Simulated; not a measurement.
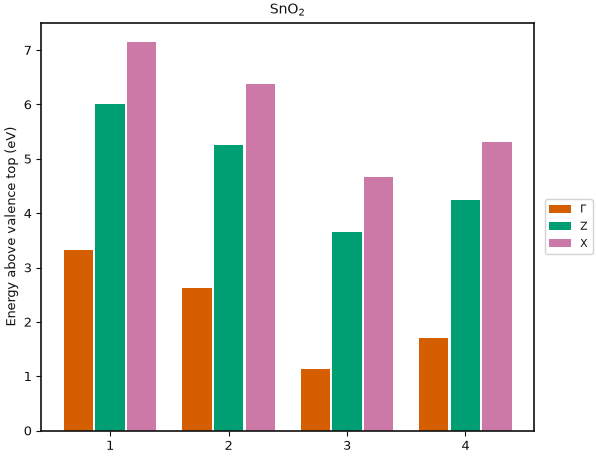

Lowest conduction level at each named k point, counted from the valence-band top at M, by several methods on one cell of SnO$_{2}$, space group P4_2/nmc, 6 atoms in the cell, relaxed with r2SCAN; a = 3.549 Å, c = 5.429 Å (tetragonal axes). All runs are without spin-orbit coupling and carry no moments. The cell is at 8 GPa in PBE.

Which column is which method? They are PBE0, PBE, r2SCAN and HSE06.

Answer. 1 is PBE0; 2 is HSE06; 3 is PBE; 4 is r2SCAN.

| method | program | Γ (eV) | Z (eV) | X (eV) |
| --- | --- | --- | --- | --- |
| PBE | unnamed code | 1.13 | 3.65 | 4.67 |
| r2SCAN | unnamed code | 1.70 | 4.24 | 5.31 |
| HSE06 | unnamed code | 2.62 | 5.25 | 6.38 |
| PBE0 | unnamed code | 3.32 | 6.01 | 7.15 |

Does PBE0 shift these levels rigidly from PBE?

Answer. The shifts are +2.19 eV at Γ, +2.36 eV at Z and +2.48 eV at X, and at points that aren't plotted +2.52 eV (R), +2.67 eV (M) and +2.76 eV (A): over the named points that both runs hold, a spread of 0.57 eV on a mean of 2.50 eV, so one shift doesn't describe them.

Settings. PBE: built-in PAW set, 8×8×6 k mesh, 420 eV cutoff, Fermi-Dirac smearing of 0.02 eV. r2SCAN: built-in PAW set, 8×8×6 k mesh, 500 eV cutoff, fixed occupations. HSE06: built-in PAW set, 4×4×4 k mesh, 420 eV cutoff, fixed occupations. PBE0: built-in PAW set, 4×4×4 k mesh, 420 eV cutoff, fixed occupations.

The usual form of SnO2 is rutile. r2SCAN, HSE06 and PBE0: the PAW data sets were made with another functional. LDA, GGA and most meta-GGA functionals understate gaps. HSE06 and PBE0: the k mesh is coarse, so the values aren't converged, least of all with exact exchange.

Wall time of the runs with 6 atoms in the input: PBE band structure, 4.4 s on 2 threads; r2SCAN single point, 5.9 s on 2 threads; HSE06 single point, 22 s on one NVIDIA H100 GPU, with 2 threads; PBE0 single point, 23 s on one NVIDIA H100 GPU, with 2 threads. They ran on 2 threads of AMD EPYC 7R13 (Zen 3), plus one NVIDIA H100 GPU for 2 of the runs. Each time covers all that its run computed. The hosts were shared with other jobs. The program was a development build.
